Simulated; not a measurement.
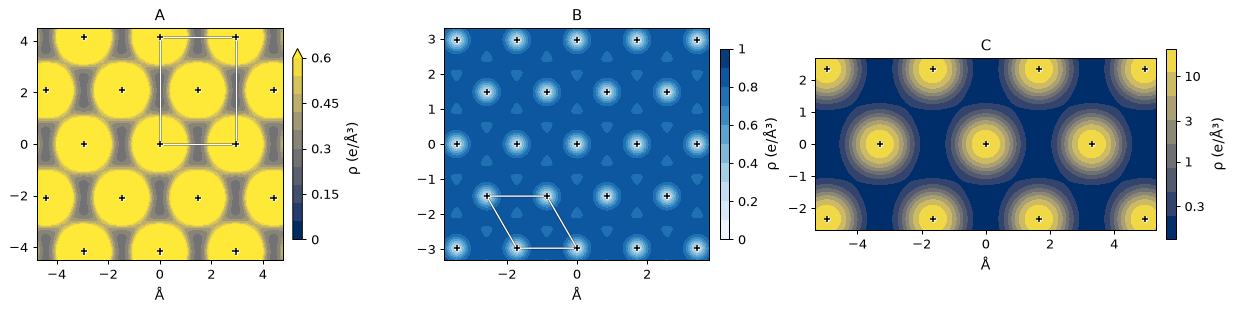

The valence electron density of 3 systems, each on a plane through atoms (crosses mark nuclei in the plane).

These are results of DFT, PBE, plane waves (420 eV) with PAW, scalar-relativistic, not measurements.

System 1: Ag, the (110) plane of the conventional cell. Space group Im-3m; set up as Ag, bcc; a generated structure, not necessarily the stable one; a base cell at its own volume; computed without spin polarisation.

System 2: B, the (001) plane of the conventional cell. Space group P6₃/mmc; set up as B, dhcp; a generated structure, not necessarily the stable one; a base cell at its own volume.

System 3: Rh, the (101) plane of the conventional cell. Space group Im-3m; set up as Rh, bcc; a generated structure, not necessarily the stable one; changed on purpose from its base cell (volume × 0.88); computed pressure about 41 GPa in this cell; computed without spin polarisation.

```
Rh
1.0
     2.94424    0.00000    0.00000
     0.00000    2.94424    0.00000
     0.00000    0.00000    2.94424
Rh
2
Cartesian
  0.0000 0.0000 0.0000
  1.4721 1.4721 1.4721
```

Question: Which map belongs to which system?

Answer: Panel A is system 3, Rh: the plane holds Rh. Rh–Rh (2.55 Å): ρ is about 0.47 e/Å³ halfway. Panel B is system 2, B: the plane holds B. B–B (1.72 Å): the density is about 0.82 e/Å³ at the midpoint. Panel C is system 1, Ag: the plane holds Ag. Ag–Ag (2.86 Å): ρ is about 0.22 e/Å³ halfway.

Timing: 3 timed runs behind this (PBE equation of state) needed 2.4 to 5.5 s of wall time each, on one thread of Intel Xeon Platinum 8259CL (Skylake/Cascade Lake). Launch command: `dft run input.yaml --threads 1 --pin off --max-ram 3584MiB --backend cpu --events-out ev --progress --plain --runs-dir out`. The hosts were shared, and the program was a development build.
